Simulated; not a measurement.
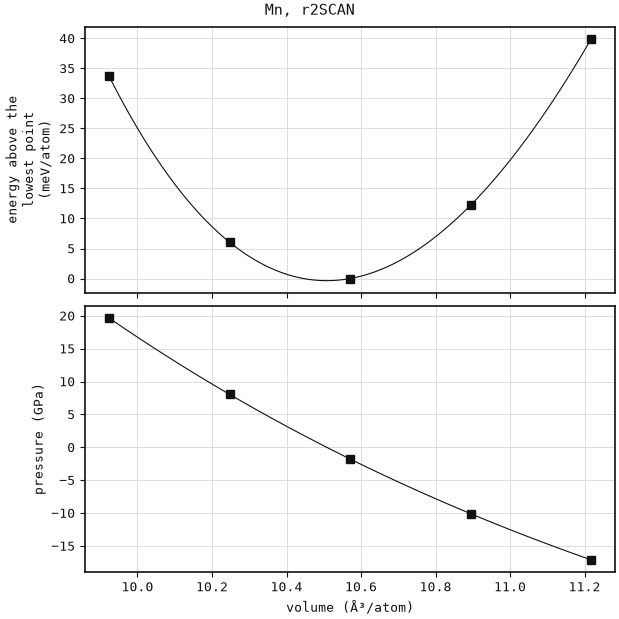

The figure shows the energy above the lowest point and pressure against volume for Mn, space group Im-3m (No. 229) (one of a set of cubic test structures, which need not be the stable phase).

How it was computed, with a development build: equation of state of a cubic crystal from periodic Kohn-Sham density functional theory without spin, third-order Birch-Murnaghan fit to the free energies; pressure of the converged LAPW basis. Level: r2SCAN.

```
                setting                   value
         structure type                     bcc
          atoms in cell                       1
     space group number                     229
       lattice centring  body-centred primitive
                 k mesh                17×17×17
      occupation method             Fermi–Dirac
       occupation width                  0.1 eV
               datasets       all-electron LAPW
      density tolerance                1e-09 eV
                  bands                      12
                nucleus                   point
search for lower states                 default
```

The numbers behind the figure:

```csv
volume (Å³/atom),energy above the lowest point (meV/atom),pressure (GPa)
9.92,33.7,19.7
10.25,6.0,8.0
10.57,0.0,-1.8
10.89,12.2,-10.1
11.22,39.9,-17.1
```

Caveats: cubic model structure, not the ambient form; modest k-mesh, values are not fully converged in k; no spin polarisation, a magnetic state may lie lower.
